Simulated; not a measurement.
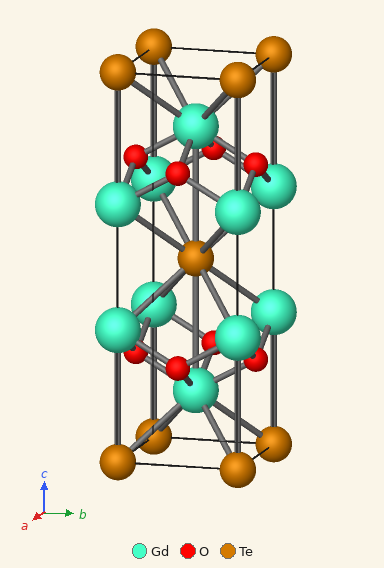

Shown here is a ball-and-stick view of the crystal, taken slightly off an axis. The parallelepiped is the conventional unit cell.

Gd$_{2}$TeO$_{2}$, ThCr₂Si₂ type, space group I4/mmm (No. 139), a = 3.978 Å, b = 3.978 Å, c = 12.675 Å, α = 90.00°, β = 90.00°, γ = 90.00°. The cell started as a structure type known for this compound. Earlier steps of the study may have refined or changed the cell and positions. The program was used for an electronic-structure calculation on it.

This one geometry was computed with an electronic-structure code (DFT, plane waves, PAW) at three levels of theory: PBEsol, LDA and PBE.

> Which level gives the highest pressure at this volume, and what does that say about its equilibrium volume?

Highest: PBE (0.0 GPa), which points to the largest equilibrium volume. Lowest, with the smallest volume: LDA (-7.2 GPa). Levels within 0.5 GPa of each other can't be told apart.

> How does the band gap change with the level of theory?

LDA: a gap of 0.98 eV on the k-mesh; PBEsol: a gap of 1.11 eV on the k-mesh; PBE: a gap of 1.13 eV, indirect.

> Collect the results in a table.

| level | cutoff (eV) | k-mesh of the run's cell | gap (eV) | pressure (GPa) | absolute moment (μB/atom) |
| --- | --- | --- | --- | --- | --- |
| PBEsol | 420 | 10×10×5 | 1.11 | -4.2 | 2.80 |
| LDA | 420 | 10×10×5 | 0.98 | -7.2 | 2.80 |
| PBE | 420 | 10×10×5 | 1.13 | 0.0 | 2.80 |

Gaps are taken on the k-mesh, the band path or extra points of each run.

Timing: 3 timed runs behind this (inputs of 10 atoms) took 62 s to 9 min of wall time each, on 4 threads of AMD EPYC 7R43 (Zen 3). Of these: PBEsol single point, 62 s; LDA single point, 95 s. Launch command: `dft run input.yaml --threads 4 --pin off --max-ram 8192MiB --backend cpu --events-out ev --progress --plain --runs-dir out`. This isn't a like-for-like benchmark. The hosts were shared with other jobs. The program was a development build.
